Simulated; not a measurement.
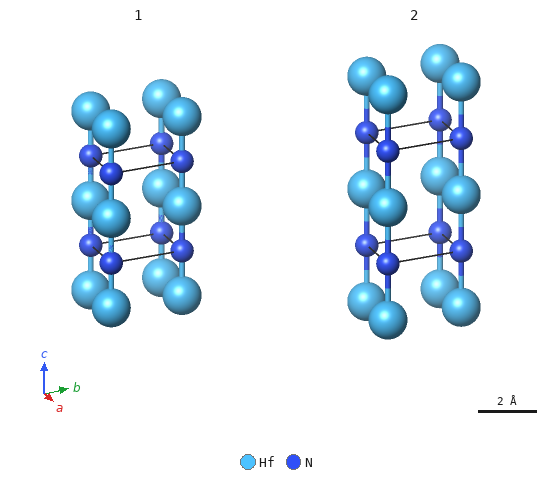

Two geometries of solid HfN (a generated structure, set up in P6/mmm) (coarse preliminary run), drawn at one scale. One is the start of a relaxation, the other its converged end. A ball-and-stick model of the cell of the calculation, seen slightly off an axis.

The calculation used DFT PBE, scalar-relativistic, plane waves, PAW. (plane-wave cutoff 420 eV; k-point mesh 6 × 6 × 6; occupations gaussian; smearing width 0.1 eV; no spin polarisation; cell and atoms relaxed; force threshold 0.04 eV/Å; at most 70 steps)

Which geometry has the lower energy?

Answer. Structure 2 is the relaxed one. Over 7 accepted moves (10 points after the start) the energy falls by 3023 meV per atom. All forces vanish by symmetry, so only the cell relaxes. Pressure: 111.15 GPa at the start and 0.21 GPa at the end. The line search rejected the trial step at point 6 of the run, counted from 0. The SCF was repeated twice at an unchanged geometry on a basis and grid sized afresh for the cell, which shifted the energy by 74.3 meV per atom at most. No atom moves by more than 0.005 Å relative to the cell. The volume changes by +34.7 %, with a = b 3.312 → 3.426 Å (+3.4 %), c 3.149 → 3.966 Å (+25.9 %). Near-neighbour distances that change, for instance: Hf–Hf 3.149 → 3.966 Å, Hf–N 1.575 → 1.983 Å, Hf–Hf 3.312 → 3.426 Å. The space group stays P6/mmm (No. 191). Cost: 9.7 s on 1 thread of Intel(R) Xeon(R) 6975P-C (Granite Rapids), with other jobs on the host, peak memory 0.38 GiB.
